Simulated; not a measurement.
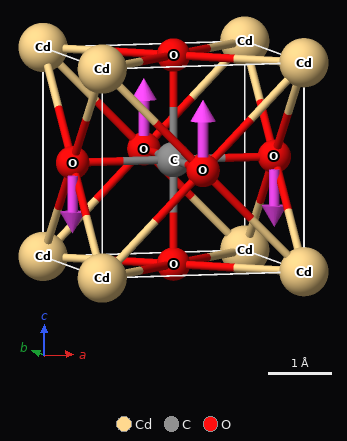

Lattice vibrations of solid CdCO3 (a generated structure) at a fixed volume, space group Pm-3m (No. 221), at the zone centre. The optical levels lie at 1070i (×3), 244 (×3), 271 (×3), 541 (×3) cm⁻¹. One mode is drawn. Displacements are drawn as pink arrows; their common scale and sign are arbitrary. Style: ball-and-stick. Shown: the cell of the calculation, slightly off an axis.

The calculation used DFT PBEsol, scalar-relativistic, plane waves, PAW. (plane-wave cutoff 420 eV; k-point mesh 10 × 10 × 10; occupations fermi dirac; smearing width 0.15 eV; no spin polarisation)

The frequencies depend somewhat on the k-mesh and the smearing.

To which level does it belong?

Answer. The level at 244 cm⁻¹. This is the T₂u mode (triply degenerate; one member of the set is drawn), optical level 2 of 4, counted from below (1 lower level is imaginary, so the structure is unstable), silent by symmetry (neither infrared- nor Raman-active). The Cd and C atoms stay at rest; all motion is along c; atoms of one kind move against one another, with no net shift of their sublattice.

Timing: the PBEsol phonon run behind this took 2.5 min of wall time on one thread of Intel Xeon at 2.5 GHz (Skylake/Cascade Lake), with a peak memory of 0.94 GiB. Command: `dft run input.yaml --threads 1 --pin off --max-ram 2560MiB --backend cpu --events-out ev --progress --plain --runs-dir out`. The host was shared, and the program was a development build.
